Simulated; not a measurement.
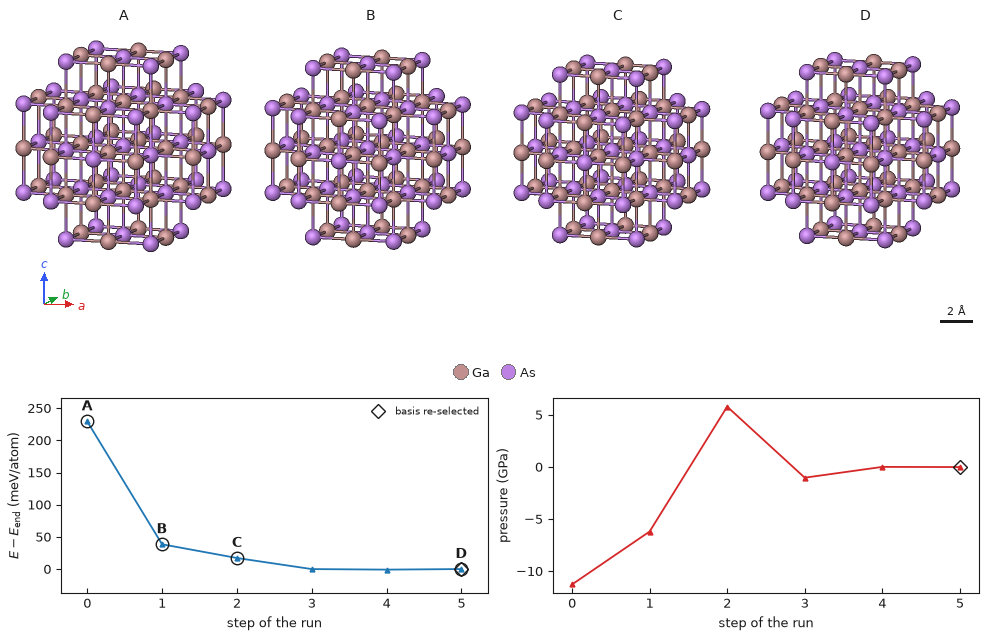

Frames of a relaxation of solid GaAs (built on the LiH-225 type type), marked on the history of the run. A ball-and-stick model of the conventional cell (4 times the calculation's cell), seen slightly off an axis. Lengths and directions refer to the drawn axes.

The calculation used an electronic-structure code, DFT, PBEsol, plane waves, PAW. Set-up: plane-wave cutoff 420 eV; k-point mesh 6 × 6 × 6; occupations fermi dirac; smearing width 0.03 eV; no spin polarisation; cell and atoms relaxed; force threshold 0.01 eV/Å; at most 120 steps.

Describe the path.

The atoms keep their places relative to the cell (all moves are under 0.005 Å). The drawn cell changes as follows: a = b = c 5.750 → 5.296 Å (−7.9 %); the volume changes by −21.9 %. Near-neighbour distances that change, for instance: As–Ga 2.875 → 2.648 Å. The space group stays Fm-3m (No. 225). The energy falls by 229 meV per atom in 4 accepted moves (5 points after the start). All forces vanish by symmetry, so only the cell relaxes. Pressure: −11.27 GPa at the start and −0.01 GPa at the end. At 1 point the geometry stayed and the basis and grid were re-selected for the new cell (energy shift of 0.9 meV per atom at most each time). From step 0 to 1: volume −13.9 %, energy −191 meV per atom. From step 1 to 2: volume −14.5 %, energy −21.3 meV per atom. From step 2 to 5: volume +6.1 %, energy −17.2 meV per atom.

```json
{"step": "0", "E − E(0), meV/atom": "0.00", "pressure, GPa": "-11.27", "volume, Å³/atom": "23.766", "note": ""}
{"step": "1", "E − E(0), meV/atom": "-190.87", "pressure, GPa": "-6.20", "volume, Å³/atom": "20.457", "note": ""}
{"step": "2", "E − E(0), meV/atom": "-212.21", "pressure, GPa": "5.78", "volume, Å³/atom": "17.498", "note": ""}
{"step": "3", "E − E(0), meV/atom": "-229.41", "pressure, GPa": "-1.03", "volume, Å³/atom": "18.811", "note": ""}
{"step": "4", "E − E(0), meV/atom": "-230.26", "pressure, GPa": "0.00", "volume, Å³/atom": "18.570", "note": ""}
{"step": "5", "E − E(0), meV/atom": "-229.38", "pressure, GPa": "-0.01", "volume, Å³/atom": "18.570", "note": "same geometry, new basis"}
```

The PBEsol relaxation behind this (2 atoms in its input) took 2.5 s (wall time) on 2 threads of Intel Xeon 6975P-C (Granite Rapids), with a peak memory of 0.37 GiB. Command: `dft run input.yaml --threads 2 --pin off --max-ram 2211MiB --backend cpu --events-out ev --progress --plain --runs-dir out`. The host was shared with other jobs. The program was a development build.
